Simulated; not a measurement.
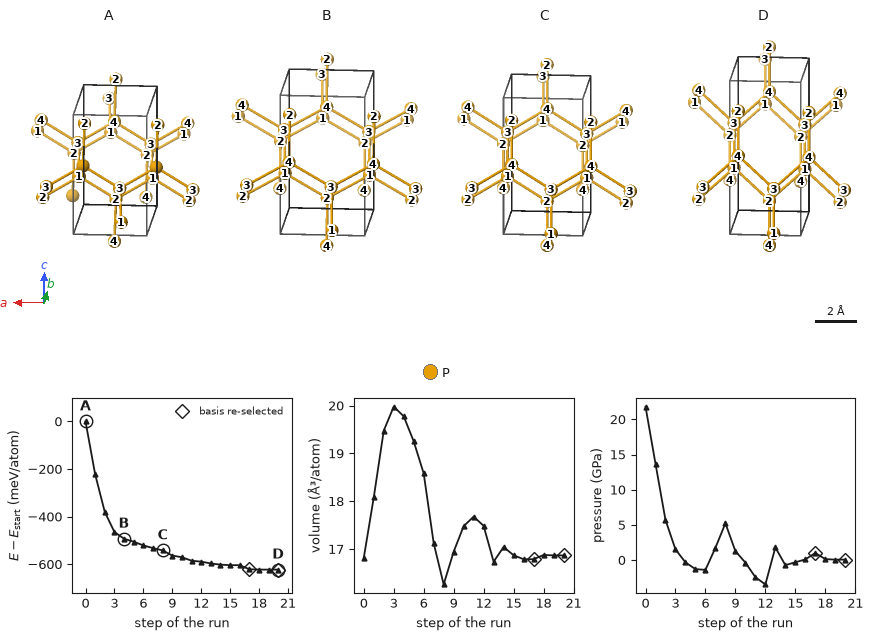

Frames of a relaxation of crystalline P (a generated structure, set up in Imma) (coarse preliminary run), marked on the history of the run. Style: ball-and-stick. Shown: the conventional cell (2 times the calculation's cell), from a free direction. Lengths and directions refer to the drawn axes.

Level of theory: DFT PBE, scalar-relativistic, plane waves, PAW.

Input file:
```yaml
crystal:
  lattice:
    - [-1.82835819, 2.99301739, 3.07327893]
    - [1.82835819, -2.99301739, 3.07327893]
    - [1.82835819, 2.99301739, -3.07327893]
  atoms:
    - { symbol: P, position: [0.91153082, 0.340463, 0.57106782] }
    - { symbol: P, position: [0.73060483, 0.659537, 0.07106782] }
    - { symbol: P, position: [0.08846918, 0.659537, 0.42893218] }
    - { symbol: P, position: [0.26939517, 0.340463, 0.92893218] }
basis:
  ecutwfc: 420
kpoints:
  mp_grid: { grid: [6, 6, 6] }
hamiltonian:
  xc: pbe
scf:
  occupations: { method: gaussian, width: 0.1 }
  lower_state_search: "off"
output:
  forces: true
  stress: true
  eigenvalues: true
relax:
  adjacent_minimum: "off"
  f_tol: 0.04
  max_steps: 70
  cell: { stress_tol: 0.4 }
```

Command:
```bash
dft run input.yaml --threads 1 --pin off --max-ram 2560MiB --backend cpu --events-out ev --progress --plain --runs-dir out
```

Question: What happens along the run?

Answer: The largest moves relative to the cell, 0.36 Å, are those of P1, P2, P3 and P4. P1 goes roughly along [0 −3 1]. The volume changes by +0.3 %, with a 3.657 → 3.533 Å (−3.4 %), b 5.986 → 4.842 Å (−19.1 %), c 6.147 → 7.890 Å (+28.4 %). Some distances before and after: P1–P4 3.844 → 2.421 Å, P1–P4 (another image) 2.142 → 2.421 Å, P1–P2 2.140 → 2.415 Å, P1–P3 2.138 → 2.298 Å. New near contacts form: P1–P4 (3.84 → 2.42 Å), P2–P3 (3.84 → 2.42 Å). Among the angles between lasting bonds that change: P3–P1–P4 113.5° → 90.0°, P2–P1–P2 117.4° → 94.0°, P2–P1–P3 118.5° → 133.0°. The space group (tolerance 0.01 Å) goes from Imma (No. 74) to Cmmm (No. 65). After 18 accepted moves (20 points after the start) the energy has fallen by 622 meV per atom. The largest force component goes from 1 to 0.027 eV/Å. The pressure goes from 21.80 to 0.08 GPa. The SCF was repeated twice at an unchanged geometry on a basis and grid sized afresh for the cell, which shifted the energy by 17.1 meV per atom at most. Energy changes below include the shifts from bases selected anew. From step 0 to 4: P atoms move most (0.18 Å), volume +17.6 %, energy −493 meV per atom. From step 4 to 8: P atoms move most (0.18 Å), volume −17.8 %, energy −49.0 meV per atom. From step 8 to 20: P atoms move most (0.13 Å), volume +3.7 %, energy −80.8 meV per atom.

Time and hardware: the PBE cell relaxation behind this (4 atoms in its input) needed 2.2 min of wall time on one thread of Intel Xeon at 2.5 GHz (Skylake/Cascade Lake), with a peak memory of 0.39 GiB. The host was shared with other jobs. The program was a development build.
